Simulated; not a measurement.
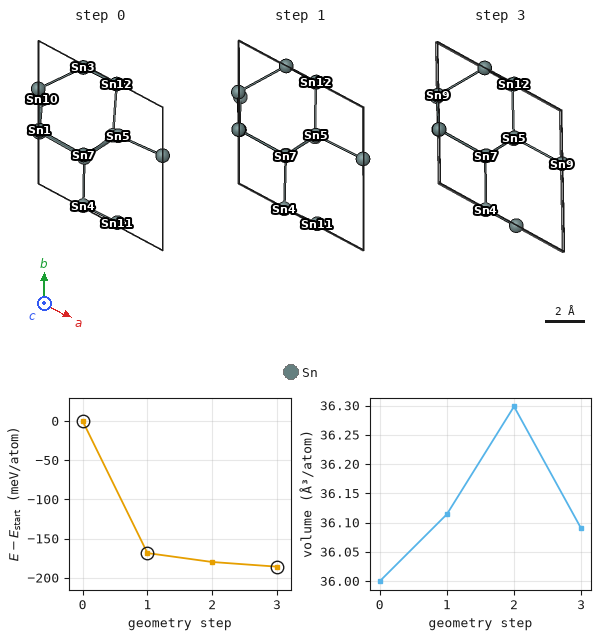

Frames of a relaxation of solid Sn (a generated structure, set up in P1) (coarse preliminary run), marked on the history of the run. The picture is a ball-and-stick view of the cell of the calculation, reduced to other axes, seen along the c axis. Lengths and directions refer to the drawn axes.

Theory: DFT PBE, scalar-relativistic, plane waves, PAW. Settings: plane-wave cutoff 420 eV; k-point mesh 3 × 3 × 4; occupations gaussian; smearing width 0.2 eV; no spin polarisation; cell and atoms relaxed; force threshold 0.025 eV/Å; at most 60 steps.

Question: Describe the path.

Answer: The run was cut off at its time limit before it had confirmed the relaxation, so the last structure need not be the relaxed one. Over 3 geometry steps the energy falls by 186 meV per atom. The largest force component goes from 2.4 to 0.1 eV/Å. The pressure goes from 1.47 to −0.05 GPa. A Sn atom moves most relative to the cell: 0.32 Å along [0 −3 −1]. The drawn cell changes as follows: a 7.361 → 7.386 Å (+0.3 %), b 7.462 → 7.379 Å (−1.1 %), c 8.928 → 9.180 Å (+2.8 %), α 90.3° → 89.9°, β 90.9° → 90.0°, γ 118.2° → 120.0°; the volume changes by +0.3 %. Among the contacts that change: Sn–Sn 3.290 → 2.916 Å, Sn–Sn 3.259 → 2.886 Å, Sn–Sn 3.232 → 2.886 Å, Sn–Sn 2.583 → 2.914 Å. Bond angles that change, for instance: Sn–Sn–Sn 109.7° → 95.2°, Sn–Sn–Sn 91.1° → 103.4°, Sn–Sn–Sn 134.6° → 123.7°. The space group stays P1 (No. 1). The run took 9.4 min on 1 thread of Arm Neoverse V1, on a shared host, peak memory 1 GiB. From step 0 to 1: a Sn atom moves most (0.20 Å), volume +0.3 %, energy −168 meV per atom. From step 1 to 3: a Sn atom moves most (0.15 Å), energy −17.3 meV per atom.
